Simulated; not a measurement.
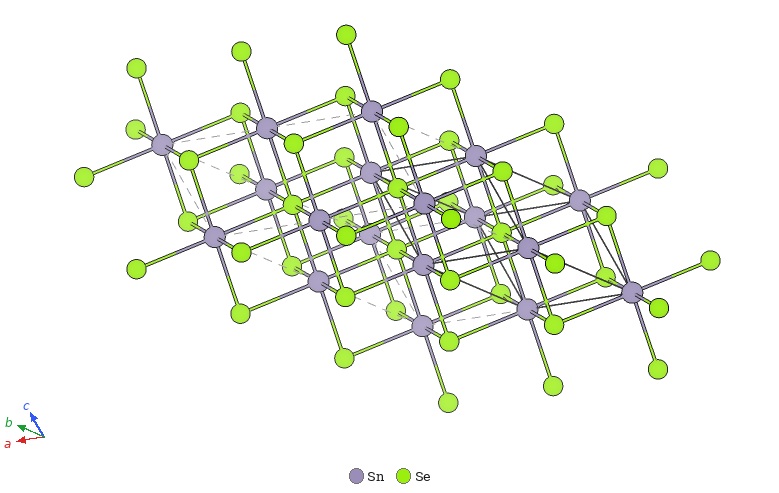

Ball-and-stick representation of a periodic structure, projected from a general direction. The picture spans 2×2×1 cells, one simulation cell being drawn with solid lines. Some atoms of the next cells are drawn as well.

The calculation's input:
```yaml
crystal:
  lattice:
    - [0.0, 3.0021131564, 3.0021131564]
    - [2.9099482825, 0.0, 3.0021131564]
    - [2.9099482825, 3.0021131564, 0.0]
  atoms:
    - { symbol: Sn, position: [0.0, 0.0, 0.0] }
    - { symbol: Se, position: [0.5, 0.5, 0.5] }
kpoints:
  mp_grid: { grid: [6, 6, 6] }
  band_path:
    path:
      - [0.0, 0.0, 0.0]
      - [0.5, 0.0, 0.5]
      - [0.625, 0.25, 0.625]
      - [0.375, 0.375, 0.75]
      - [0.5, 0.5, 0.5]
      - [0.5, 0.25, 0.75]
      - [0.5, 0.475, 0.525]
    npoints: 1
hamiltonian:
  xc: hse06
scf:
  occupations: { method: fixed }
  n_extra_bands: 4
output:
  forces: true
  stress: true
  eigenvalues: true
```

Run with DFT, HSE06, plane waves, PAW and these settings: E_cut = 420 eV, k-point mesh 6×6×6, no spin polarisation.

Question: Does it come out as a metal, or with a gap?

Answer: A semiconductor at this level, with a gap of 0.09 eV, direct.

Question: Under what pressure is the structure?

Answer: The computed pressure is 1.7 GPa (compressed: it would expand). The stress isn't hydrostatic: its largest component is 4.8 GPa in size.

The initial geometry was a structure type filled with these elements by a generator (whether the compound takes this form wasn't checked). The cell was then strained or its atoms displaced on purpose. It was run through an electronic-structure code as a DFT input.

Run time: the HSE06 single point behind this (2 atoms in its input) took 41 s (wall time) on 4 threads (processor not recorded). The program was a development build.
